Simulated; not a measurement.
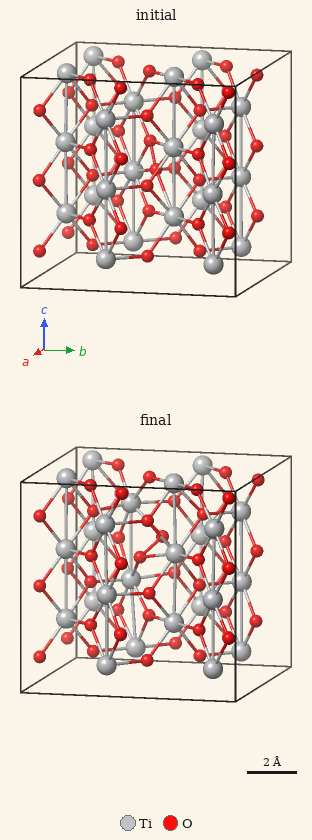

The structure of a defect cell of composition Ti24O49 (cell charge +1) before (top) and after (bottom) a relaxation, at one scale.

Style: ball-and-stick. Shown: the cell of the calculation (origin shifted), slightly off an axis.

These are results of DFT, PBEsol, PAW, plane waves, not measurements. Settings: plane-wave cutoff 420 eV; k-point mesh 1 × 1 × 1; mesh shifted by (0.25, 0.25, 0.25); collinear spin; atoms relaxed in a fixed cell; force threshold 0.03 eV/Å; at most 80 steps.

**Describe what moved and what it gained.**

After 10 geometry steps the energy has fallen by 5.618 eV per cell of the calculation. The largest force component goes from 7.3 to 0.028 eV/Å. An O atom moves most: 0.97 Å along [0 −1 1]. By element the largest moves are O 0.97 Å, Ti 0.27 Å. The cell stays as it was. Among the contacts that change: O–Ti 2.245 → 3.172 Å, O–Ti 1.957 → 2.651 Å, O–Ti 1.777 → 2.077 Å, Ti–Ti 2.912 → 3.200 Å. Near contacts open, among them: O–Ti (1.96 → 2.65 Å), O–Ti (2.24 → 3.17 Å). Among the angles between lasting bonds that change: Ti–O–O 164.8° → 97.6°, Ti–O–O 73.1° → 97.1°, Ti–O–Ti 99.3° → 116.0°.

Limits of the set-up: the cell is charged, on a uniform background, and energies carry no finite-size correction.

Timing: the PBEsol relaxation behind this (73 atoms in its input) took 34 s (wall time) on one NVIDIA GB300 GPU, with 8 threads of Arm Neoverse V2. Launch command: `dft run in.yaml --threads 8 --pin off --max-ram 118750MiB --runs-dir r --events-out ev --progress --plain --backend cuda --devices 0,`. The host was shared, and the program was a development build.
